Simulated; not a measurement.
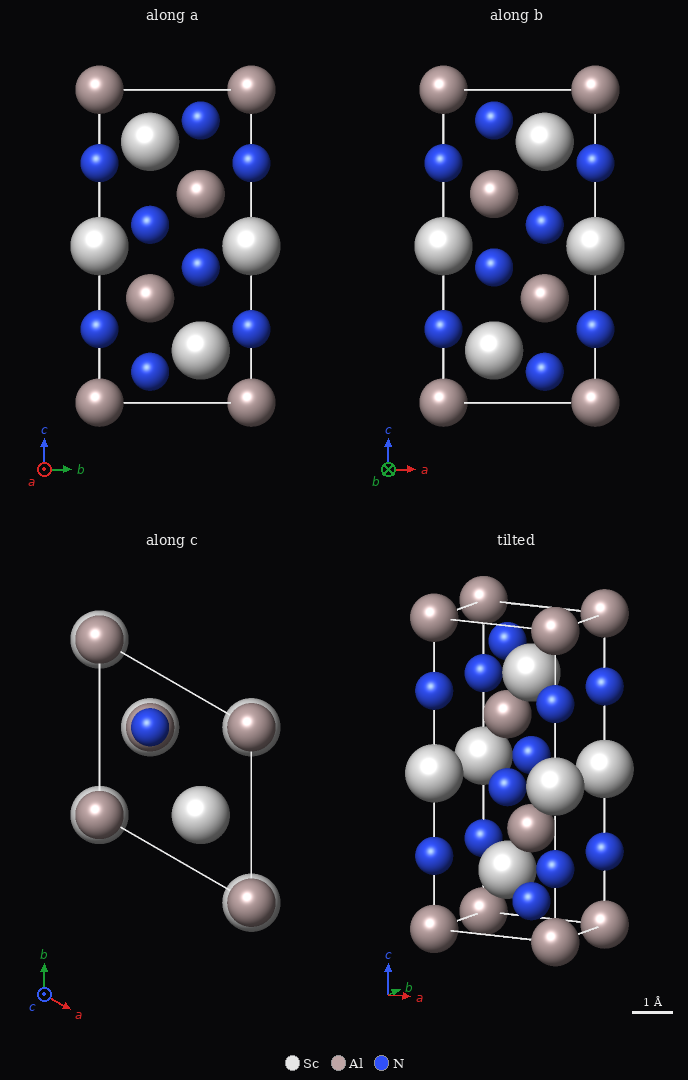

Crystal structure, spheres-only style, seen along the a axis, along the b axis, along the c axis and slightly off an axis. The lines enclose the conventional unit cell; boundary atoms appear with their images.

Lattice parameters: a = 4.3955 Å, b = 4.3955 Å, c = 7.8394 Å, α = 90.000°, β = 90.000°, γ = 120.000°.

Reconstruct the structure as a CIF in P1 with every atom of the cell, with free fractional coordinates to two decimals.

Answer.
```cif
data_structure
_symmetry_space_group_name_H-M 'P 1'
_symmetry_Int_Tables_number 1
_cell_length_a 4.3955
_cell_length_b 4.3955
_cell_length_c 7.8394
_cell_angle_alpha 90.000
_cell_angle_beta 90.000
_cell_angle_gamma 120.000
_cell_volume 131.17
loop_
_atom_site_label
_atom_site_type_symbol
_atom_site_fract_x
_atom_site_fract_y
_atom_site_fract_z
_atom_site_occupancy
Sc1 Sc 0.3333 0.6667 0.1667 1
Al1 Al 0.00 0.00 0.00 1
N1 N 0.3333 0.6667 0.90 1
N2 N 0.3333 0.6667 0.43 1
Sc2 Sc 0.00 0.00 0.50 1
Al2 Al 0.6667 0.3333 0.3333 1
N3 N 0.00 0.00 0.23 1
N4 N 0.00 0.00 0.77 1
Sc3 Sc 0.6667 0.3333 0.8333 1
Al3 Al 0.3333 0.6667 0.6667 1
N5 N 0.6667 0.3333 0.57 1
N6 N 0.6667 0.3333 0.10 1
```

Source of the structure: a random cell made by a generator, so it need not be a real form of the compound. This is the structure after a relaxation with the program, DFT PBE, scalar-relativistic, plane waves, PAW.

Cost: the PBE cell relaxation behind this (4 atoms in its input) took 50 s (wall time) on one thread of Intel Xeon at 2.5 GHz (Skylake/Cascade Lake), with a peak memory of 0.44 GiB. Command: `dft run input.yaml --threads 1 --pin off --max-ram 2560MiB --backend cpu --events-out ev --progress --plain --runs-dir out`. The host was shared with other jobs. The program was a development build.
